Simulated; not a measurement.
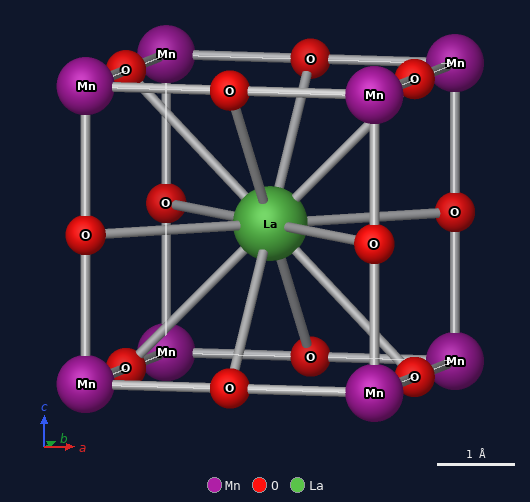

View slightly off an axis, drawn as a ball-and-stick model. The lines enclose the conventional unit cell; boundary atoms appear with their images. Cell: a = 3.94 Å, b = 3.94 Å, c = 3.94 Å, α = 90.00°, β = 90.00°, γ = 90.00°.

Shown is a generated cell, made by putting these elements into a known structure type (the compound may or may not exist in this form), as it stood before any relaxation. It went into a calculation with the program.

> Explain the picture.

The solid is LaMnO₃. The atoms follow space group Pm-3m (No. 221); the Bravais lattice is primitive cubic. The arrangement is known as cubic perovskite. In the cell are 1 La, 1 Mn, 3 O, which makes 1 formula unit. The coordination shell of Mn holds six O in an octahedral arrangement at about 2.0 Å. O is surrounded by four La and two Mn in a distorted octahedral arrangement (about 2.8 Å to La, 2.0 Å to Mn). About every La there are twelve O in a cuboctahedral arrangement at about 2.8 Å. The bonds build a three-dimensional framework.

Setup: DFT, PAW plane waves, LDA+U; plane-wave cutoff 420 eV, k-points about 0.27 Å⁻¹ apart, Fermi-Dirac smearing of 0.1 eV, U_eff = 4.53 eV on Mn d, collinear spins.

> Which atoms carry magnetic moments in this run, and how do they order?

The state reached is ferromagnetic. Sizes: Mn 3.5 μB; net moment 8.0 μB in the run's cell of 10 atoms.

> Is the electronic structure metallic or gapped?

No gap: in this calculation bands cross the Fermi level.

> State the Bader charges by element.

La +2.08 e; Mn +1.70 e; O -1.26 e.

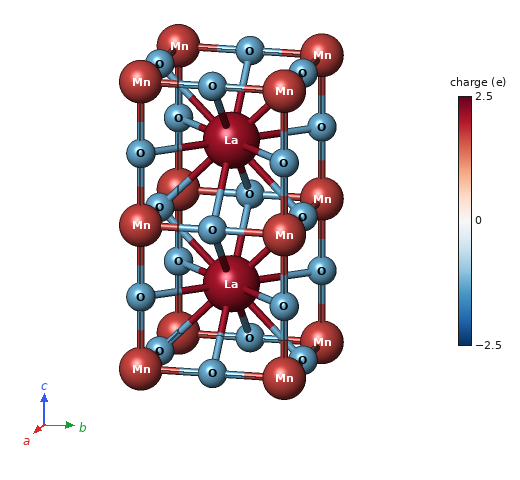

The atoms coloured by those charges. The run's cell of 10 atoms is drawn, so axes and origin can differ from the first picture.

> Is the structure in equilibrium?

No. All forces vanish to within 0.01 eV/Å. The pressure is -11.4 GPa, so the cell would contract.

Timing: the run behind this (10 atoms in its input) took 56 s of wall time on 2 threads of Arm Neoverse V2. Launch command: `dft run input.yaml --threads 2 --pin off --max-ram 5120MiB --backend cpu --events-out ev --progress --plain --runs-dir out`. The host was shared, and the program was a development build.
